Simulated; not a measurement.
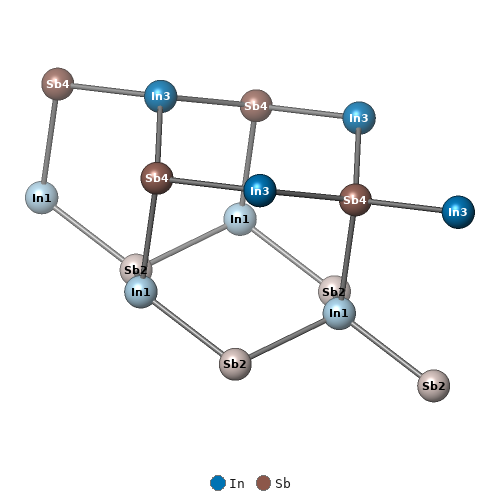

The system is a bilayer of two InSb sheets of the honeycomb type, the upper one turned by 180 degrees about the normal (4 atoms in the cell); the picture shows the structure at the first grid point; the lower layer is drawn fainter. The upper layer of a bilayer is slid over the lower one; relaxed at each slide: the heights of all atoms; the origin of the map has Sb4 above In1. Places are given modulo a cell vector. The map is drawn in real space over the plane of the slide. The grid has 6 × 6 points; 10 points were computed and 26 follow by symmetry. All energies are given in mJ/m² relative to the lowest grid point. The relaxed layer distance jumps between some neighbouring points. The calculation used DFT PBE+D3(BJ), scalar-relativistic, plane waves, PAW. Settings: cutoff 420 eV, k-mesh 6×6×1, gaussian smearing 0.05 eV, no spin polarisation.

Its coordinates:

```xyz
4
Lattice="4.6453 0.0000 0.0000 -2.3227 4.0230 0.0000 0.0000 0.0000 19.0491" Properties=species:S:1:pos:R:3 pbc="T T T"
In    0.0000    2.6820    5.4052
Sb    2.3227    1.3410    4.5000
In    2.3227    1.3410    9.1382
Sb    0.0000    2.6820    8.4366
```

Range: slide of the upper layer along the first cell vector from 0.000 to 0.833; slide of the upper layer along the second cell vector from 0.000 to 0.833.

What landscape does the calculation give?

The lowest grid point is at (1/6, 3/6) of the cell vectors. The highest grid point, (2/6, 4/6) of the cell vectors, lies 118 mJ/m² above the lowest. Facing atoms of the upper layer at the lowest point: Sb above no special site; at the highest: Sb above Sb of a deeper plane.

| second ↓, first → | 0/6 | 1/6 | 2/6 | 3/6 | 4/6 | 5/6 |
| --- | --- | --- | --- | --- | --- | --- |
| 5/6 | 41 | 61 | 0 | 0 | 61 | 41 |
| 4/6 | 36 | 0 | 118 | 0 | 36 | 42 |
| 3/6 | 11 | 0 | 0 | 11 | 45 | 45 |
| 2/6 | 36 | 61 | 36 | 45 | 81 | 45 |
| 1/6 | 41 | 41 | 42 | 45 | 45 | 42 |
| 0/6 | 40 | 41 | 36 | 11 | 36 | 41 |

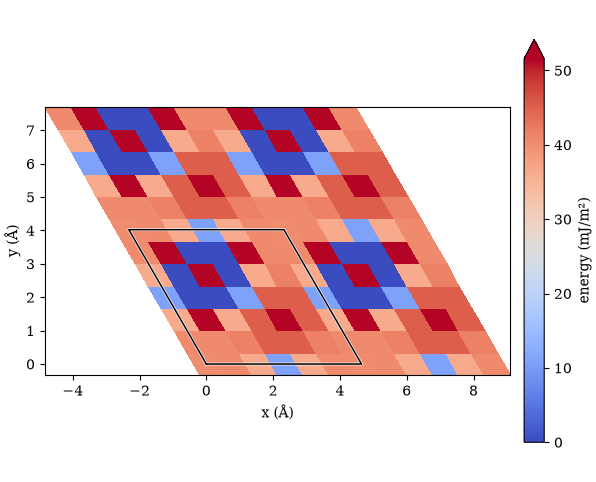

The picture shows one coloured cell a grid point, the outline of one cell of the 2 × 2 shown, one colour for all values above the top of the scale.

Time for the 10 points that were run: 16 min on 1 thread of Arm Neoverse V1, with other jobs on the host.

PAW datasets: the set soft_1.
